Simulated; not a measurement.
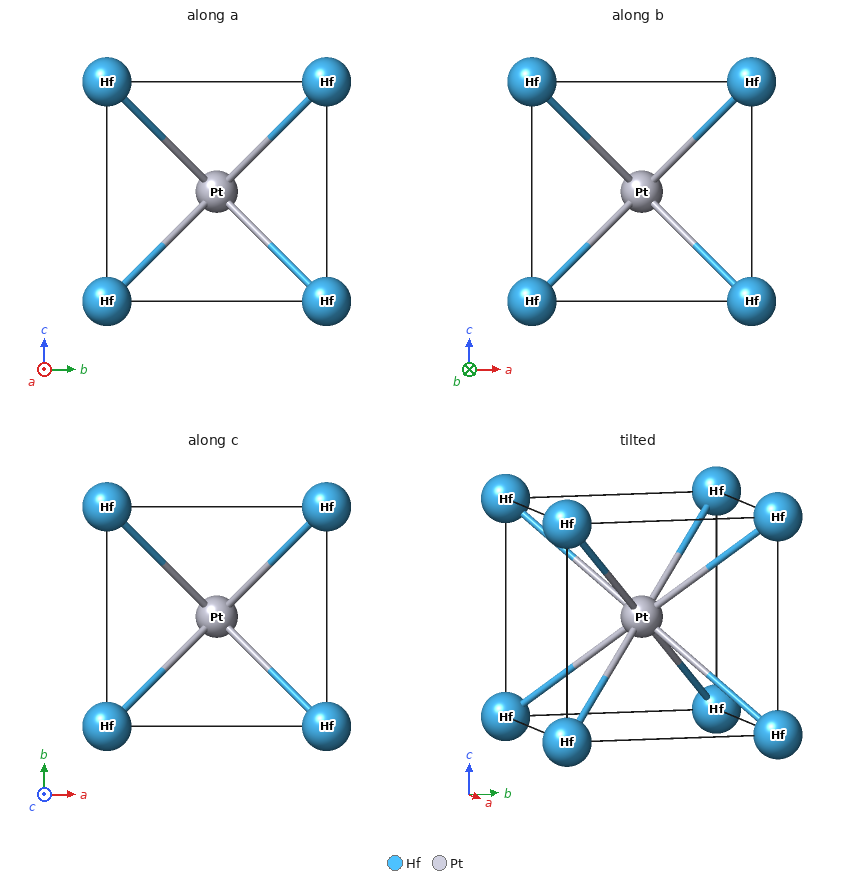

Ball-and-stick drawing of the structure, looking along the a axis, along the b axis, along the c axis and slightly off an axis. The lines enclose the conventional unit cell; boundary atoms appear with their images.

Lattice parameters: a = 3.333 Å, b = 3.333 Å, c = 3.333 Å, α = 90.00°, β = 90.00°, γ = 90.00°. Put a along x and b in the xy plane.

### Give the structure in the form of a POSCAR file.

```
Hf Pt
1.0
     3.333    0.000    0.000
     0.000    3.333    0.000
     0.000    0.000    3.333
Hf Pt
1 1
Direct
  0.0000 0.0000 0.0000
  0.5000 0.5000 0.5000
```

Provenance: a structure type known for this compound. The cell was then set to another volume. An electronic-structure calculation with the program was run on it.

Cost: the PBE single point behind this (2 atoms in its input) took 0.27 s (wall time) on 8 threads of AMD EPYC 9R45 (Zen 5), with a peak memory of 0.47 GiB. The host was shared, so the time is rough. The program was a development build.
